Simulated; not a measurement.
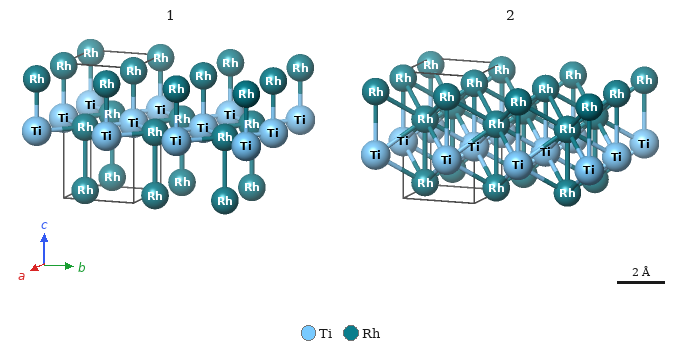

Two geometries of crystalline TiRh3 (a generated structure, set up in P4mm) (coarse preliminary run), drawn at one scale. One is the start of a relaxation, the other its converged end. A ball-and-stick model of the cell of the calculation, repeated 2 × 3 × 1 with one cell outlined, seen slightly off an axis.

Level of theory: DFT PBE, scalar-relativistic, plane waves, PAW. Set-up: plane-wave cutoff 420 eV; k-point mesh 6 × 6 × 4; occupations gaussian; smearing width 0.1 eV; no spin polarisation; cell and atoms relaxed; force threshold 0.04 eV/Å; at most 70 steps.

Q: Which one is relaxed?

A: Structure 2 is the relaxed one. The atom that moves furthest relative to the cell is the Ti atom (0.80 Å along −c). Largest moves by element: Ti 0.80 Å, Rh 0.58 Å. Cell: a = b 3.201 → 3.261 Å (+1.9 %), c 5.862 → 5.510 Å (−6.0 %). Volume −2.4 %. Among the contacts that change: Rh–Ti 3.566 → 2.687 Å, Rh–Ti 3.592 → 2.755 Å, Rh–Rh 3.210 → 2.685 Å, Rh–Ti 2.270 → 2.755 Å. New bonds form: Rh–Ti (3.57 → 2.69 Å), Rh–Ti (3.59 → 2.75 Å). Bond angles that change, for instance: Ti–Rh–Ti 179.6° → 118.2°, Rh–Ti–Rh 179.6° → 118.2°, Ti–Rh–Rh 90.2° → 59.1°. The space group (tolerance 0.01 Å) goes from P4mm (No. 99) to P4/mmm (No. 123). Over 8 accepted moves (9 points after the start) the energy falls by 3.368 eV per cell of the calculation. The largest force component goes from 2.4 to 0.0014 eV/Å. The pressure goes from 31.46 to 0.07 GPa. At 1 point the geometry stayed and the basis and grid were re-selected for the new cell (energy shift of 0.9 meV per cell of the calculation at most each time). Cost: 55 s on 1 thread of Intel(R) Xeon(R) Platinum 8259CL CPU @ 2.50GHz (Skylake/Cascade Lake), on a shared host, peak memory 0.41 GiB.
